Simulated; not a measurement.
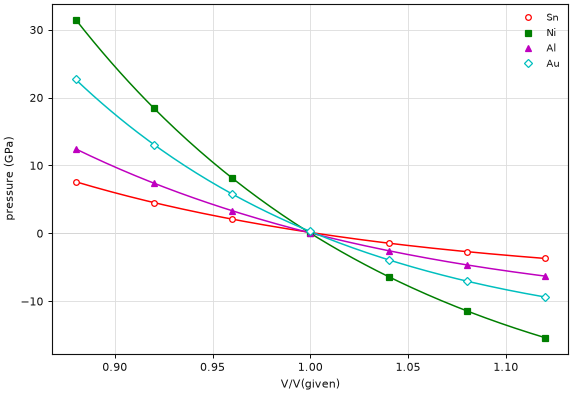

The picture above shows the pressure against V/V(given), with one curve for each element, for Al, Au, Ni and Sn (all in space group P6_3/mmc (No. 194)).

Computed with an electronic-structure code: plane-wave DFT, scalar-relativistic PAW made under PBE with cores redone for the functional, no dispersion; the given relaxed cell is scaled uniformly, energy at zero smearing counts from the unscaled cell, pressure at the given Fermi-Dirac smearing is positive in compression. Level: RPBE, no spin polarisation.

```tsv
setting	value
wave cutoff	420 eV
smearing width	0.1 eV
```

Settings that differ: Sn: k mesh 12×12×6; Ni: k mesh 16×16×9; Al: k mesh 14×14×8; Au: k mesh 14×14×7; V(given) differs: Sn 28.56 Å³/atom, Ni 11.21 Å³/atom, Al 16.93 Å³/atom, Au 18.52 Å³/atom.

The numbers behind the figure:

Sn:
```json
{"V/V(given)": "0.88", "pressure (GPa)": "7.60"}
{"V/V(given)": "0.92", "pressure (GPa)": "4.53"}
{"V/V(given)": "0.96", "pressure (GPa)": "2.09"}
{"V/V(given)": "1.00", "pressure (GPa)": "0.13"}
{"V/V(given)": "1.04", "pressure (GPa)": "-1.45"}
{"V/V(given)": "1.08", "pressure (GPa)": "-2.70"}
{"V/V(given)": "1.12", "pressure (GPa)": "-3.70"}
```

Ni:
```json
{"V/V(given)": "0.88", "pressure (GPa)": "31.50"}
{"V/V(given)": "0.92", "pressure (GPa)": "18.44"}
{"V/V(given)": "0.96", "pressure (GPa)": "8.15"}
{"V/V(given)": "1.00", "pressure (GPa)": "0.02"}
{"V/V(given)": "1.04", "pressure (GPa)": "-6.38"}
{"V/V(given)": "1.08", "pressure (GPa)": "-11.42"}
{"V/V(given)": "1.12", "pressure (GPa)": "-15.37"}
```

Al:
```json
{"V/V(given)": "0.88", "pressure (GPa)": "12.44"}
{"V/V(given)": "0.92", "pressure (GPa)": "7.39"}
{"V/V(given)": "0.96", "pressure (GPa)": "3.33"}
{"V/V(given)": "1.00", "pressure (GPa)": "0.06"}
{"V/V(given)": "1.04", "pressure (GPa)": "-2.56"}
{"V/V(given)": "1.08", "pressure (GPa)": "-4.65"}
{"V/V(given)": "1.12", "pressure (GPa)": "-6.30"}
```

Au:
```json
{"V/V(given)": "0.88", "pressure (GPa)": "22.67"}
{"V/V(given)": "0.92", "pressure (GPa)": "13.08"}
{"V/V(given)": "0.96", "pressure (GPa)": "5.80"}
{"V/V(given)": "1.00", "pressure (GPa)": "0.27"}
{"V/V(given)": "1.04", "pressure (GPa)": "-3.90"}
{"V/V(given)": "1.08", "pressure (GPa)": "-7.04"}
{"V/V(given)": "1.12", "pressure (GPa)": "-9.38"}
```

Keep in mind: held non-magnetic: a magnetic state may lie lower (Ni).

Run times: 28 timed runs behind this (RPBE equation of state; inputs of 2 atoms) took 0.87 to 3.1 s of wall time each (median 1.4 s), on 2 threads of various AMD EPYC, Arm Neoverse and Intel Xeon processors (where recorded). Launch command of the longest: `dft run input.yaml --threads 2 --pin off --max-ram 5120MiB --backend cpu --events-out ev --progress --plain --runs-dir out`. Some hosts were shared with other jobs. The program was a development build.
